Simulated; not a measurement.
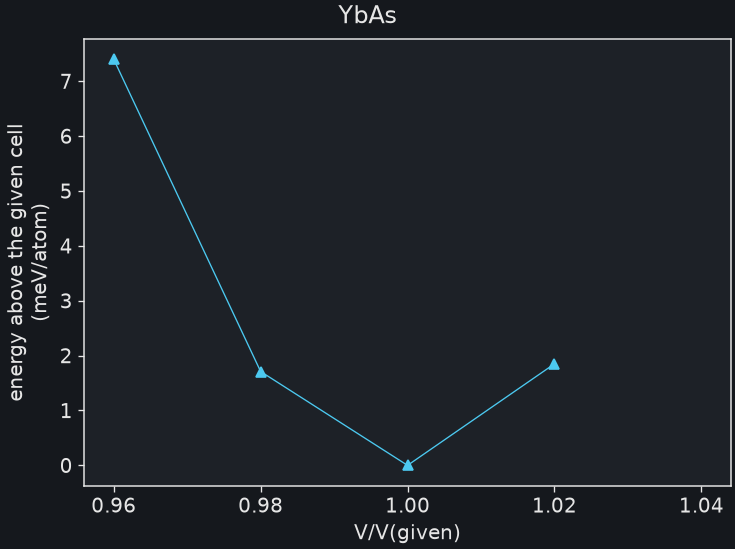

The picture above shows the energy above the given cell against V/V(given) for YbAs, space group Fm-3m (No. 225) (cell built by us, not taken from a database).

Cell as given: a = 4.124 Å, b = 4.124 Å, c = 4.124 Å, α = 60.00°, β = 60.00°, γ = 60.00°; 2 atoms.

Calculation: plane-wave density functional theory, PAW datasets, Gaussian smearing 0.05 eV: equation of state, the given zero-pressure cell scaled in volume with shape and atoms relaxed (as far as symmetry leaves them free). Level: r2SCAN+U, collinear spin. Hubbard U_eff: Yb 4 eV. The state reached is without moments.

```
                setting   value
exact exchange fraction       0
          fraction rule   fixed
     exchange screening   0 1/Å
            wave cutoff  500 eV
                 k mesh   8×8×8
```

V(given) is 24.80 Å³/atom.

The point at V/V(given) 1.04 is left out of the plot. What does the calculation give there?

```csv
V/V(given),energy above the given cell (meV/atom)
1.04,6.92
```

Note: filled bands differ between k-points; no spin-orbit coupling, which matters for these elements; not tested for a lower state; in some of the runs the starting moments died away; state of the open shells carried from another run.

Run times: 5 of the runs behind this (r2SCAN+U single point; inputs of 2 atoms) took 9.3 to 12 s of wall time each (median 9.9 s), on 4 threads of Arm Neoverse V2. Launch command: `dft run input.yaml --threads 4 --pin off --max-ram 6144MiB --backend cpu --events-out ev --progress --plain --runs-dir out`. The hosts were shared with other jobs. The program was a development build.
